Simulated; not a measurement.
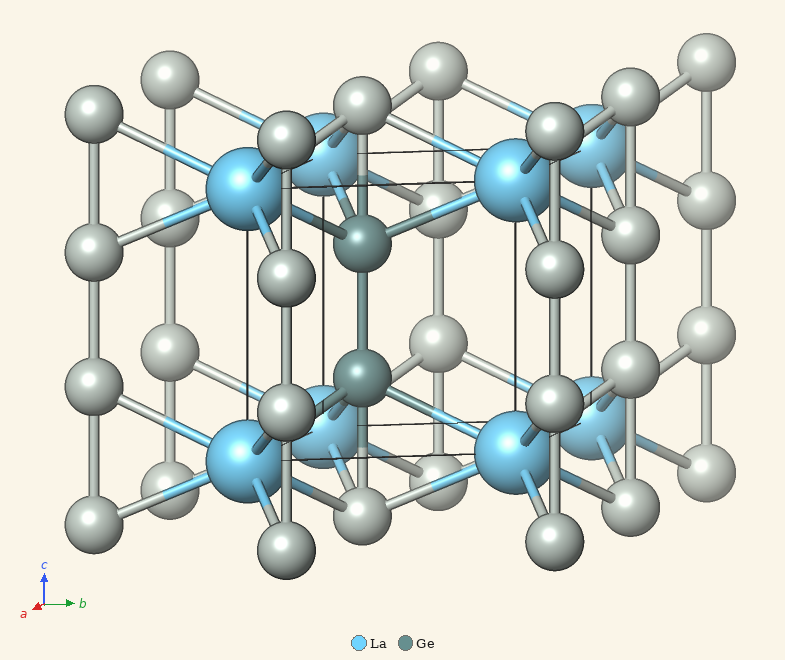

Drawn in the ball-and-stick manner and seen slightly off an axis. One conventional unit cell is framed, with atoms on its boundary repeated. The bonded neighbours beyond the faces are included, in fainter colours. Cell: a = 4.98 Å, b = 4.98 Å, c = 4.94 Å, α = 90.00°, β = 90.00°, γ = 120.00°.

The initial geometry was a random cell made by a generator, so it need not be a real form of the compound. Earlier steps of the study, as a rule a relaxation of our own, may have changed the cell and positions, so they can lie some per cent off the listed ones. A calculation with the program used it as input.

Caption:

Answer. The stoichiometry is LaGe2. Space group P-6m2 (No. 187), lattice primitive hexagonal. One cell contains 1 La, 2 Ge, 3 atoms in all. Each La atom is coordinated by six Ge at about 3.1 Å. About every Ge there are three La and two Ge (about 3.1 Å to La, 2.4 to 2.5 Å to Ge). The bonds build a three-dimensional framework.

Theory: DFT PBE, scalar-relativistic, plane waves, PAW. Numerical settings: plane waves up to 420 eV, a 12×12×10 sampling of the Brillouin zone, Gaussian smearing of 0.1 eV, no spin polarisation.

Is it conducting or gapped at this level?

Answer. A metal: bands cross the Fermi level.

What net charge does each kind of atom have (Bader)?

Answer. La +1.45 e; Ge -0.72 e.

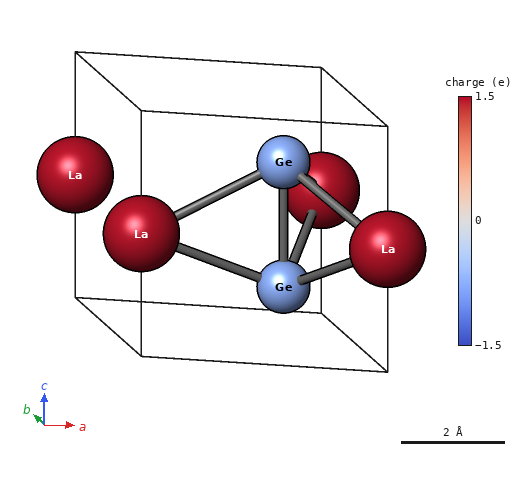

The atoms coloured by those charges. The run's cell of 3 atoms is drawn, so axes and origin can differ from the first picture.

Is the structure in equilibrium?

Answer. Yes. All forces vanish to within 0.01 eV/Å. The pressure is 0.0 GPa, close to zero.

Run time: the PBE single point behind this (3 atoms in its input) took 1.8 min of wall time on one thread of Arm Neoverse V2, with a peak memory of 0.62 GiB. Launch command: `dft run input.yaml --threads 1 --pin off --max-ram 2560MiB --backend cpu --events-out ev --progress --plain --runs-dir out`. The host was shared, and the program was a development build.
